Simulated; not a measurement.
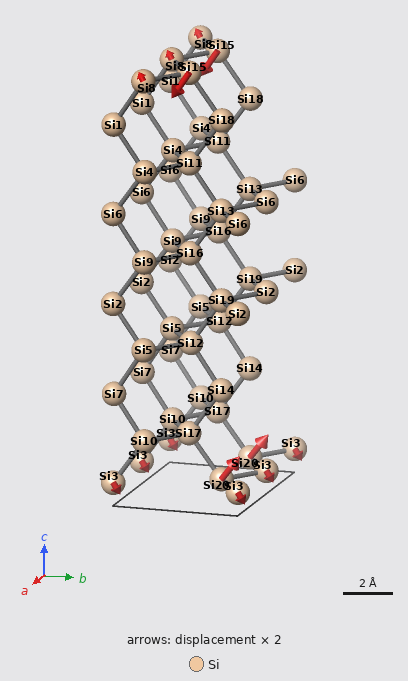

A relaxation of a slab of composition Si20. The starting structure is drawn; red arrows show the displacements, magnified 2 times.

A ball-and-stick model of the 2 × 1 repeat of the cell, outlined in the plane, without the vacuum (origin shifted), seen slightly off an axis.

Method: DFT, PBEsol, PAW, plane waves.

Input
```yaml
crystal:
  lattice:
    - [2.716395, -2.716395, 0.000000]
    - [0.000000, 0.000000, 5.432790]
    - [-21.416165, -21.416165, 0.000000]
  atoms:
    - { symbol: Si, position: [0.003831, 0.002120, 0.721965] }
    - { symbol: Si, position: [0.000874, 0.996939, 0.468371] }
    - { symbol: Si, position: [0.009221, 0.000223, 0.216002] }
    - { symbol: Si, position: [0.997685, 0.249911, 0.658171] }
    - { symbol: Si, position: [0.008827, 0.243471, 0.406533] }
    - { symbol: Si, position: [0.992496, 0.996556, 0.595153] }
    - { symbol: Si, position: [0.995796, 0.003701, 0.341304] }
    - { symbol: Si, position: [0.004433, 0.241077, 0.786449] }
    - { symbol: Si, position: [0.997827, 0.245955, 0.530323] }
    - { symbol: Si, position: [0.001461, 0.246720, 0.277705] }
    - { symbol: Si, position: [0.498679, 0.495660, 0.658420] }
    - { symbol: Si, position: [0.494851, 0.506511, 0.404815] }
    - { symbol: Si, position: [0.499327, 0.750599, 0.595001] }
    - { symbol: Si, position: [0.501097, 0.750951, 0.341391] }
    - { symbol: Si, position: [0.500138, 0.493377, 0.786328] }
    - { symbol: Si, position: [0.498790, 0.500345, 0.531639] }
    - { symbol: Si, position: [0.502823, 0.493077, 0.277413] }
    - { symbol: Si, position: [0.495925, 0.755472, 0.722657] }
    - { symbol: Si, position: [0.490092, 0.750211, 0.468039] }
    - { symbol: Si, position: [0.492481, 0.751165, 0.215709] }
kpoints:
  mp_grid: { grid: [6, 4, 1] }
hamiltonian:
  xc: pbesol
scf:
  occupations: { method: fermi_dirac, width: 0.01 }
relax:
  f_tol: 0.03
  max_steps: 80
  escape_saddle: false
  adjacent_minimum: "off"
output:
  forces: true
  eigenvalues: true
  populations: true
```

Run as
```bash
dft run in.yaml --threads 8 --pin off --max-ram 118750MiB --runs-dir r --events-out ev --progress --plain --backend cuda --devices 0, --max-vram 170GiB
```

**Describe the change and its energy.**

The atom that moves furthest relative to the structure's centre is Si15 (0.70 Å at 34° to the normal (−c side)). The cell doesn't change. Near-neighbour distances that change, for instance: Si15–Si18 2.397 → 2.305 Å, Si5–Si12 2.438 → 2.354 Å, Si3–Si10 2.299 → 2.373 Å, Si3–Si20 2.402 → 2.339 Å. Bond angles that change, for instance: Si10–Si3–Si20 110.9° → 86.4°, Si10–Si3–Si20 108.7° → 86.2°, Si11–Si18–Si15 107.6° → 90.2°. After 9 geometry steps the energy has fallen by 1.079 eV per cell of the calculation. The largest force component goes from 0.88 to 0.015 eV/Å. Cost: 6.4 s on 1 × NVIDIA GB200 with 8 threads of Arm Neoverse-V2, peak memory 1.8 GiB.
